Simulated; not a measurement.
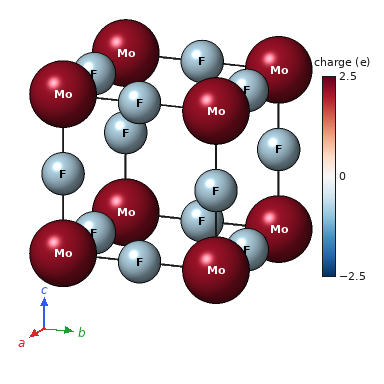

The image is a spheres-only drawing of a crystal, viewed slightly off an axis. The simulation cell is drawn as a box. The atoms of this MoF3 cell are coloured by their Bader charge.

The numbers come from DFT, PAW plane waves, PBE+U, spin-orbit, using plane-wave cutoff 420 eV, k-mesh 5×5×5, Fermi-Dirac smearing of 0.1 eV, U_eff = 2.99 eV on Mo d, no moments seeded, so the run stays non-magnetic, spinor wavefunctions. The pressure of the cell is 13 GPa.

Which atoms are positive and which negative?

Answer. Most positive: Mo; most negative: F. Charges: about Mo +2.1 e; F -0.7 e.

The structure is a generated cell, made by putting these elements into a known structure type (the compound may or may not exist in this form); no relaxation was done. It was run through an electronic-structure code as a DFT input.

At this level of theory the cell isn't at rest (compressed, at 13 GPa), so its distances can differ from those at equilibrium, the more so the softer the solid.

Run time: the run behind this (4 atoms in its input) took 43 s of wall time on 2 threads (processor not recorded). The program was a development build.
